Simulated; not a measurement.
## Geometry relaxation of Li2HfO3 (part 3 of 3)

Li2HfO3 (P1, 6 atoms in the cell); DFT, PBEsol, plane waves, PAW, no spin polarisation; cutoff 420 eV, 8×8×8 k-mesh, Fermi–Dirac smearing of 0.05 eV. The structure was built on a prototype by a generator; it need not be a known phase.

Geometry of the input (Å; fractional positions):
```
-1.5790  2.0588  6.0938
1.5673  -1.9983  6.0707
1.5805  1.9995  -6.0737
Li 0.8088  0.3362  0.5082
Li 0.1907  0.6824  0.5167
Hf 0.5222  -0.0146  0.4999
O  -0.0258  0.0049  -0.0206
O  0.3471  0.8487  0.5330
O  0.6664  0.1620  0.4975
```

## Trajectory as extended XYZ, continued
```
6
Lattice="-1.6982 1.9711 6.0940 1.4203 -1.9426 6.0120 1.6965 1.9416 -6.0840" Properties=species:S:1:pos:R:3:forces:R:3 step=3 energy=-17691.42645 pressure_GPa=-0.51
Li    0.0447    1.8416    3.7770   -0.0721   0.1299  -0.0342
Li    1.6085   -0.0075    2.2455   -0.0201   0.1224  -0.1751
Hf   -0.3338    2.0939   -0.0065   -2.1616  -0.5273  -0.1646
O    -0.0859    0.1144   -0.0182    0.2795  -0.6631  -0.1048
O     1.6547    0.0076    4.0944    1.1363   0.4992   0.5354
O     0.0188    1.8943    1.9218    0.8382   0.4390  -0.0566
6
Lattice="-1.7409 1.9644 6.0337 1.3560 -1.9288 5.9218 1.7335 1.9236 -6.0214" Properties=species:S:1:pos:R:3:forces:R:3 step=4 energy=-17692.13209 pressure_GPa=-2.37
Li    0.0517    1.8430    3.7109   -0.0628   0.1282   0.0068
Li    1.6269    0.0080    2.2341   -0.0582   0.0669  -0.2695
Hf   -0.5155    2.0345   -0.0254   -1.8868  -0.2508  -0.1143
O    -0.1675    0.0930   -0.0272   -0.0880  -0.8503  -0.2011
O     1.7031    0.0292    4.0851    1.3094   0.4916   0.9802
O     0.0649    1.9021    1.8613    0.7866   0.4144  -0.4020
6
Lattice="-1.7794 1.9649 5.8951 1.2756 -1.9180 5.7493 1.7647 1.9073 -5.8796" Properties=species:S:1:pos:R:3:forces:R:3 step=5 energy=-17692.98163 pressure_GPa=-1.39
Li    0.0564    1.8580    3.5972   -0.0372   0.1153   0.1415
Li    1.6350    0.0240    2.1879   -0.1086   0.0055  -0.4484
Hf   -0.6899    1.9791   -0.0455   -1.4627   0.0585  -0.2092
O    -0.2839    0.0621   -0.0398   -0.4953  -0.7423  -0.3926
O     1.7539    0.0538    4.0446    1.3424   0.3090   0.9497
O     0.1123    1.9143    1.7578    0.7614   0.2540  -0.0411
6
Lattice="-1.8191 1.9930 5.6760 1.2198 -1.9415 5.5050 1.8003 1.9276 -5.6600" Properties=species:S:1:pos:R:3:forces:R:3 step=6 energy=-17693.58038 pressure_GPa=1.60
Li    0.0470    1.9038    3.4745   -0.1151   0.0621   0.1742
Li    1.6328    0.0305    2.0534   -0.1679  -0.0453  -0.3623
Hf   -0.8440    1.9681   -0.0583    0.6666   0.0453   0.7794
O    -0.4116    0.0216   -0.0713   -0.8672  -0.0775  -0.4610
O     1.8605    0.0821    3.9552   -0.4440  -0.0124  -0.3224
O     0.1770    1.9602    1.6623    0.9277   0.0276   0.1921
6
Lattice="-1.6809 2.0474 5.4036 1.3939 -1.9996 5.3161 1.6414 1.9693 -5.3900" Properties=species:S:1:pos:R:3:forces:R:3 step=7 energy=-17694.05170 pressure_GPa=0.38
Li    0.1238    1.9892    3.3771   -0.3121  -0.1904   0.1810
Li    1.6881    0.0319    1.9324   -0.1748  -0.1924   0.0054
Hf   -0.8889    1.9728   -0.0333    0.5406   0.2610   0.7059
O    -0.5246   -0.0330   -0.0830   -1.1538   0.8004   0.1377
O     2.0155    0.0962    3.8574   -0.1579  -0.4294  -0.4918
O     0.3432    2.0340    1.5843    1.2581  -0.2491  -0.5383
6
Lattice="-1.5441 2.0703 5.1751 1.5651 -2.0350 5.1725 1.4899 1.9930 -5.1665" Properties=species:S:1:pos:R:3:forces:R:3 step=8 energy=-17694.67291 pressure_GPa=1.31
Li    0.1951    1.9993    3.2859   -0.4851  -0.1255   0.0684
Li    1.7369   -0.0045    1.8702   -0.2989  -0.1574   0.2268
Hf   -0.9388    2.0230   -0.0126    0.2200   0.2698   0.5056
O    -0.6722    0.0071   -0.0755   -0.7547   0.2748   0.4455
O     2.1780    0.0656    3.7743    0.4579  -0.1993  -0.6465
O     0.5636    2.0467    1.4957    0.8608  -0.0624  -0.5997
6
Lattice="-1.5602 2.0666 4.9116 1.6375 -2.0480 4.9302 1.5311 2.0254 -4.9095" Properties=species:S:1:pos:R:3:forces:R:3 step=9 energy=-17695.24022 pressure_GPa=-0.33
Li    0.0352    2.0146    3.1245   -0.6011   0.0510   0.0704
Li    1.6194   -0.0066    1.7986   -0.5200  -0.0149   0.0904
Hf   -0.8350    2.0656   -0.0047    0.5847   0.0084  -0.1208
O    -0.7878    0.0271   -0.0409   -0.0985  -0.0555   0.2081
O     2.4343    0.0344    3.5499    0.3959  -0.0529  -0.3119
O     0.8065    2.0485    1.4114    0.2390   0.0639   0.0637
6
Lattice="-1.5742 2.0527 4.7637 1.6248 -2.0454 4.7797 1.5600 2.0343 -4.7659" Properties=species:S:1:pos:R:3:forces:R:3 step=10 energy=-17695.58173 pressure_GPa=-2.00
Li   -0.1618    2.0336    3.0605   -0.3792   0.0731   0.0155
Li    1.4233    0.0059    1.7137   -0.3705   0.0009   0.0321
Hf   -0.6702    2.0646   -0.0053    0.3148  -0.0455  -0.0705
O    -0.7598    0.0234   -0.0201    0.0574  -0.1353   0.0626
O     2.5391    0.0077    3.3790    0.2201   0.0221   0.0247
O     0.9146    2.0415    1.4000    0.1573   0.0848  -0.0645
6
Lattice="-1.5099 2.0601 4.5487 1.6164 -2.0614 4.5829 1.5030 2.0560 -4.5546" Properties=species:S:1:pos:R:3:forces:R:3 step=11 energy=-17695.68903 pressure_GPa=3.97
Li   -0.3106    2.0949    2.9571   -0.1253  -0.1532   0.1054
Li    1.2168    0.0258    1.6114   -0.1731  -0.1175   0.0142
Hf   -0.5195    2.0423   -0.0011   -0.2501   0.1047  -0.3083
O    -0.7187   -0.0245   -0.0090    0.5042   0.4573  -0.0548
O     2.6026    0.0048    3.2163    0.3388  -0.1228  -0.7751
O     1.0146    2.0744    1.3515   -0.2945  -0.1686   1.0185
6
Lattice="-1.5334 2.0851 4.5845 1.5691 -2.0550 4.5898 1.5351 2.0563 -4.5799" Properties=species:S:1:pos:R:3:forces:R:3 step=12 energy=-17695.81051 pressure_GPa=-1.36
Li   -0.4968    2.0929    3.0018    0.0419  -0.0053  -0.0403
Li    1.0600    0.0044    1.5859   -0.0258   0.0382  -0.0168
Hf   -0.4985    2.0801   -0.0102   -0.0325   0.0130   0.1888
O    -0.5220    0.0146   -0.0070    0.0618  -0.0976  -0.0177
O     2.6305    0.0230    3.1745   -0.1408   0.0044   0.2486
O     1.0386    2.0792    1.4208    0.0950   0.0462  -0.3622
6
Lattice="-1.5381 2.0575 4.5955 1.5649 -2.0619 4.6099 1.5370 2.0610 -4.6023" Properties=species:S:1:pos:R:3:forces:R:3 step=13 energy=-17695.81770 pressure_GPa=0.77
Li   -0.4869    2.0661    2.9956   -0.0005  -0.0033   0.0366
Li    1.0393    0.0093    1.6036    0.0024  -0.0063  -0.0345
Hf   -0.5045    2.0669   -0.0077   -0.0125   0.0079  -0.0413
O    -0.5058    0.0080   -0.0112    0.0012   0.0038   0.0184
O     2.6115    0.0025    3.2012    0.0181   0.0198  -0.0709
O     1.0429    2.0701    1.3958   -0.0087  -0.0219   0.0919
6
Lattice="-1.5417 2.0700 4.5807 1.5617 -2.0641 4.5900 1.5417 2.0641 -4.5841" Properties=species:S:1:pos:R:3:forces:R:3 step=14 energy=-17695.81974 pressure_GPa=0.02
Li   -0.4903    2.0774    2.9912   -0.0014  -0.0003   0.0214
Li    1.0408    0.0095    1.5856    0.0012   0.0002  -0.0223
Hf   -0.5056    2.0754   -0.0069   -0.0005   0.0020  -0.0009
O    -0.5056    0.0085   -0.0057   -0.0002  -0.0015   0.0012
O     2.6099    0.0105    3.1821   -0.0003   0.0000   0.0093
O     1.0437    2.0766    1.3996    0.0010  -0.0003  -0.0089
6
Lattice="-1.5409 2.0731 4.5897 1.5600 -2.0638 4.5976 1.5410 2.0639 -4.5920" Properties=species:S:1:pos:R:3:forces:R:3 step=15 energy=-17695.81938 pressure_GPa=-0.05
Li   -0.4916    2.0799    3.0066    0.0006   0.0014  -0.0125
Li    1.0404    0.0098    1.5782    0.0002   0.0000   0.0103
Hf   -0.5054    2.0768   -0.0066    0.0037   0.0014   0.0073
O    -0.5050    0.0085   -0.0047    0.0004  -0.0008  -0.0033
O     2.6079    0.0123    3.1900   -0.0034  -0.0020   0.0115
O     1.0435    2.0783    1.4005   -0.0016  -0.0001  -0.0132
6
Lattice="-1.5438 2.0715 4.5778 1.5594 -2.0652 4.5858 1.5437 2.0651 -4.5811" Properties=species:S:1:pos:R:3:forces:R:3 step=16 energy=-17695.81994 pressure_GPa=0.08
Li   -0.4935    2.0787    2.9985   -0.0010   0.0011  -0.0060
Li    1.0418    0.0097    1.5745    0.0008  -0.0009   0.0073
Hf   -0.5058    2.0768   -0.0065    0.0016   0.0005  -0.0051
O    -0.5057    0.0085   -0.0059    0.0003  -0.0007   0.0043
O     2.6071    0.0100    3.1792    0.0009   0.0046   0.0051
O     1.0443    2.0784    1.3981   -0.0026  -0.0047  -0.0061
6
Lattice="-1.5481 2.0719 4.5845 1.5552 -2.0645 4.5900 1.5481 2.0646 -4.5875" Properties=species:S:1:pos:R:3:forces:R:3 step=17 energy=-17695.81971 pressure_GPa=-0.01
Li   -0.4998    2.0791    3.0002   -0.0004   0.0000  -0.0004
Li    1.0438    0.0097    1.5775    0.0004   0.0000   0.0003
Hf   -0.5056    2.0766   -0.0062    0.0001   0.0001   0.0001
O    -0.5057    0.0084   -0.0047    0.0001   0.0000   0.0002
O     2.6022    0.0111    3.1824   -0.0002   0.0000  -0.0003
O     1.0450    2.0778    1.3978    0.0001  -0.0001   0.0000
6
Lattice="-1.5481 2.0719 4.5845 1.5552 -2.0645 4.5900 1.5481 2.0646 -4.5875" Properties=species:S:1:pos:R:3:forces:R:3 step=18 energy=-17695.80574 pressure_GPa=-0.43
Li   -0.4998    2.0791    3.0002   -0.0004   0.0000  -0.0006
Li    1.0438    0.0097    1.5775    0.0004   0.0000   0.0004
Hf   -0.5056    2.0766   -0.0062    0.0000   0.0001   0.0002
O    -0.5057    0.0084   -0.0047    0.0001   0.0000   0.0002
O     2.6022    0.0111    3.1824   -0.0002   0.0000   0.0016
O     1.0450    2.0778    1.3978    0.0001  -0.0001  -0.0018
6
Lattice="-1.5487 2.0719 4.5685 1.5511 -2.0650 4.5729 1.5486 2.0650 -4.5716" Properties=species:S:1:pos:R:3:forces:R:3 step=19 energy=-17695.80742 pressure_GPa=0.02
Li   -0.5028    2.0792    2.9899   -0.0002  -0.0001  -0.0007
Li    1.0440    0.0097    1.5706    0.0000   0.0000   0.0015
Hf   -0.5050    2.0770   -0.0060   -0.0008  -0.0006  -0.0003
O    -0.5052    0.0084   -0.0042    0.0002   0.0005  -0.0006
O     2.5963    0.0109    3.1655    0.0001   0.0000  -0.0003
O     1.0442    2.0780    1.3967    0.0008   0.0001   0.0004
6
Lattice="-1.5487 2.0719 4.5685 1.5511 -2.0650 4.5729 1.5486 2.0650 -4.5716" Properties=species:S:1:pos:R:3:forces:R:3 step=20 energy=-17695.80619 pressure_GPa=-0.00
Li   -0.5028    2.0792    2.9899   -0.0002  -0.0001  -0.0007
Li    1.0440    0.0097    1.5706   -0.0001   0.0000   0.0015
Hf   -0.5050    2.0770   -0.0060   -0.0008  -0.0006  -0.0003
O    -0.5052    0.0084   -0.0042    0.0002   0.0005  -0.0006
O     2.5963    0.0109    3.1655    0.0001   0.0000  -0.0001
O     1.0442    2.0780    1.3967    0.0007   0.0001   0.0003
```

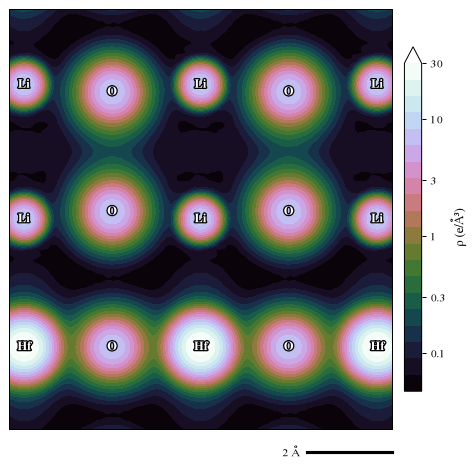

Valence electron density on the (100) plane of the conventional cell. The section cuts through Li, Hf and O sites. Hf–O (2.07 Å): the density is about 0.8 e/Å³ at the midpoint. Li–O (2.08 Å): ρ is about 0.29 e/Å³ halfway. Away from the nuclei the density in this plane falls to 0.05 e/Å³ at its lowest. The plotted fields are those of the smooth pseudo-waves, so they aren't physical inside the PAW spheres.

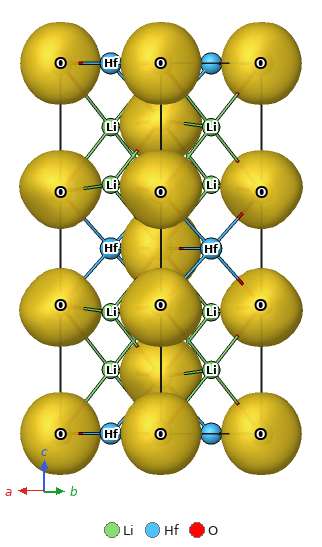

Isosurface of the ELF at 0.6 (yellow), seen along [110]. Core shells and regions of very low density are left out. Sticks mark near contacts. The outline is the cell set on symmetry axes. Values along some short contacts: Hf–O (2.07 Å): the ELF peaks at about 0.85 in the valence shell of O, 0.6 Å from its nucleus, and drops to about 0.20 between the two atoms. Li–O (2.08 Å): the ELF is about 0.50 at the midpoint.

Time and hardware: the PBEsol relaxation behind this (6 atoms in its input) took 14 min on 2 threads of Intel Xeon at 2.7 GHz, with a peak memory of 0.91 GiB. Launch command: `dft run input.yaml --threads 2 --pin off --max-ram 2211MiB --backend cpu --events-out ev --progress --plain --runs-dir out`. The host was shared with other jobs. The program was a development build.
